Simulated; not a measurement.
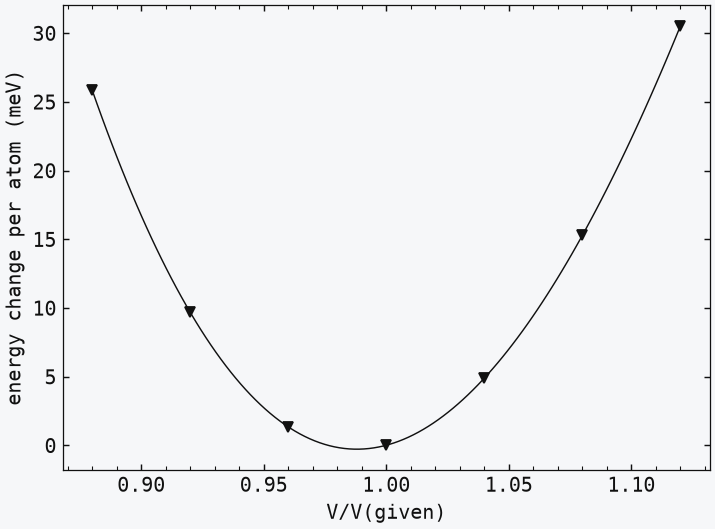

The figure shows the energy change per atom against V/V(given).

Method: plane-wave DFT, scalar-relativistic PAW made under PBE with cores redone for the functional, no dispersion; the given relaxed cell is scaled uniformly, energy at zero smearing counts from the unscaled cell, pressure at the given Fermi-Dirac smearing is positive in compression. Level: BLYP, no spin polarisation.

For which of these solids was it computed?
A. Sn, P6_3/mmc (No. 194), 30.8 Å³/atom
B. Lu, Fd-3m (No. 227), 55.2 Å³/atom
C. Hg, Pm-3m (No. 221), 107.7 Å³/atom

B, Lu: energy change per atom from 0.00 meV to 30.52 meV, V0 54.56 Å³/atom, B0 11.5 GPa. The others give: Sn, energy change per atom from 0.00 meV to 63.08 meV, V0 30.82 Å³/atom, B0 34.9 GPa; Hg, energy change per atom from −3.28 meV to 3.69 meV.

For Hg, limits of the calculation: the volumes run don't bracket the minimum of the energy, so any equilibrium value is extrapolated.

Run times: 21 timed runs behind this (BLYP equation of state) took 1.1 to 3 s of wall time each (median 2.3 s), on 2 threads of Intel Xeon 6975P-C (Granite Rapids) or Intel Xeon Platinum 8259CL (Skylake/Cascade Lake). The hosts were shared, and the program was a development build.
